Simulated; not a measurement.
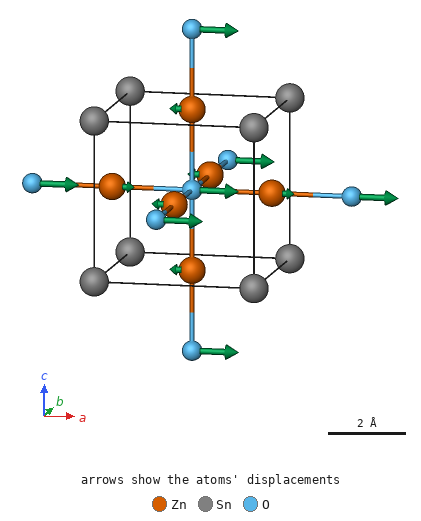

The lowest optical mode of crystalline Zn₃SnO (a generated structure), space group Pm-3m (No. 221), at the zone centre. Displacements are drawn as green arrows; their common scale and sign are arbitrary. A ball-and-stick model of the cell of the calculation, seen slightly off an axis.

Computed with DFT PBEsol, scalar-relativistic, plane waves, PAW.

Input
```yaml
crystal:
  lattice:
    - [4.2660043708, 0.0, 0.0]
    - [0.0, 4.2660043708, 0.0]
    - [0.0, 0.0, 4.2660043708]
  atoms:
    - { symbol: Zn, position: [0.0, 0.5, 0.5] }
    - { symbol: Zn, position: [0.5, 0.0, 0.5] }
    - { symbol: Zn, position: [0.5, 0.5, 0.0] }
    - { symbol: Sn, position: [0.0, 0.0, 0.0] }
    - { symbol: O, position: [0.5, 0.5, 0.5] }
basis:
  ecutwfc: 420
kpoints:
  mp_grid: { grid: [8, 8, 8] }
hamiltonian:
  xc: pbesol
scf:
  occupations: { method: fermi_dirac, width: 0.15 }
output:
  eigenvalues: true
phonons:
  method: dfpt
  eigenvectors: true
  qmesh: [4, 4, 4]
  temperatures: { t_max: 1000, t_step: 100 }
  qpath:
    path:
      - [[0.0, 0.0, 0.0], [0.0, 0.5, 0.0], [0.5, 0.5, 0.0], [0.0, 0.0, 0.0], [0.5, 0.5, 0.5], [0.0, 0.5, 0.0]]
      - [[0.5, 0.5, 0.5], [0.5, 0.5, 0.0]]
    npoints: 8
```

Command:
```bash
dft run input.yaml --threads 2 --pin off --max-ram 6144MiB --backend cpu --events-out ev --progress --plain --runs-dir out
```

The frequencies depend somewhat on the k-mesh and the smearing.

> Is this crystal at a minimum with respect to the drawn distortion?

No. This is the T₁u mode (triply degenerate; one member of the set is drawn) at 16.2i meV, the lowest optical level, infrared-active by symmetry. The Sn atoms hardly move; the kinetic energy is shared as Zn 54 %, O 45 %, Sn 1 %. In this calculation the crystal has no gap, so free carriers would screen its infrared response. The frequency is imaginary, so the structure is unstable against this distortion. Freezing in the drawn pattern lowers the space group from Pm-3m to P4mm (No. 99). In all, 2 levels are unstable: T₁u 131i cm⁻¹, T₂u 60i cm⁻¹.

Timing: the PBEsol phonon run behind this took 21 min (wall time) on 2 threads of Intel Xeon 6975P-C (Granite Rapids), with a peak memory of 3.7 GiB. The host was shared, and the program was a development build.
